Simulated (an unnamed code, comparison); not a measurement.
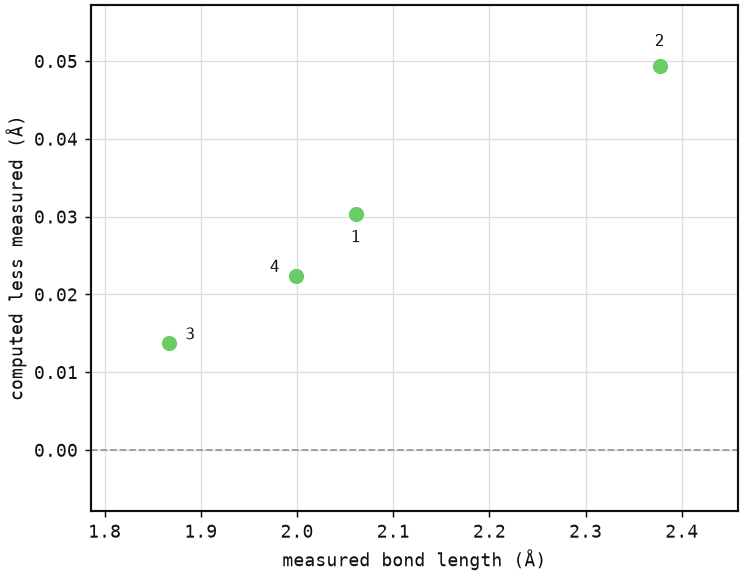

Comparison of calculated and measured values of the bond length for Mn₃WO₆ (Ni3TeO6-type), space group R3 (No. 146). The deviations are plotted against the measured values. Points: 1 = Mn2(a)-O1(b) no.2; 2 = Mn2(a)-O2(b) no.5; 3 = W-O2(b) no.7; 4 = W-O1(b) no.8.

The measurement: combined synchrotron X-ray and neutron powder Rietveld refinement; powder.

The mean deviation, computed less measured, is 0.029 Å and the mean absolute deviation 0.029 Å; every computed value is too high. The largest miss is that of Mn2(a)-O2(b) no.5: 2.426 computed against 2.377 Å measured. The values, computed (measured): Mn2(a)-O1(b) no.2 2.091 (2.061); Mn2(a)-O2(b) no.5 2.426 (2.377); W-O2(b) no.7 1.881 (1.867); W-O1(b) no.8 2.021 (1.999).

Method: density functional and related methods for the ideal system with static nuclei, beside a published experiment (unnamed code).

- measurement temperature: 290 K
- method: PBE+U
- wave cutoff: 420 eV
- k mesh: 4x4x4

Notes kept with the whole set of runs made for this paper; some concern runs or levels that aren't shown here:
- the PBE+U run may lie on a higher electronic state than the lowest, so its differences and fits are less sure
- the PBE run may lie on a higher electronic state than the lowest, so its differences and fits are less sure
- the r2SCAN run may lie on a higher electronic state than the lowest, so its differences and fits are less sure
- Runs in an order other than the parallel one start from the cell relaxed with parallel moments.
- Several PBE runs start on purpose from the saved state of the run before and warn of a different spin seed; their moments stay within 0.005 μB of the ground state's.
- Several PBE+U runs start on purpose from the saved state of the run before and warn of a different spin seed; their moments stay within 0.005 μB of the ground state's.
- Several r2SCAN runs start on purpose from the saved state of the run before and warn of a different spin seed; their moments stay within 0.005 μB of the ground state's.
- Under +U the open shells can settle in a state that is not the lowest; the run searched for lower states on a coarse mesh only.
- the start cell is a prototype of the structure type filled with these elements, not a measured one.

Wall time of the runs with 20 atoms in the input, where recorded: PBE cell relaxation, 98 s on 8 threads of Intel Xeon Platinum 8488C (Sapphire Rapids); PBE+U cell relaxation, 1.8 min on 8 threads of Intel Xeon Platinum 8259CL (Skylake/Cascade Lake); r2SCAN cell relaxation, 3.1 min on 8 threads of Arm Neoverse V1. Launch command: `dft run input.yaml --threads 8 --pin off --max-ram 22528MiB --backend cpu --events-out ev --progress --plain --runs-dir out`. The times give a sense of scale, and aren't a controlled comparison. The hosts were shared, and the unnamed code was a development build.
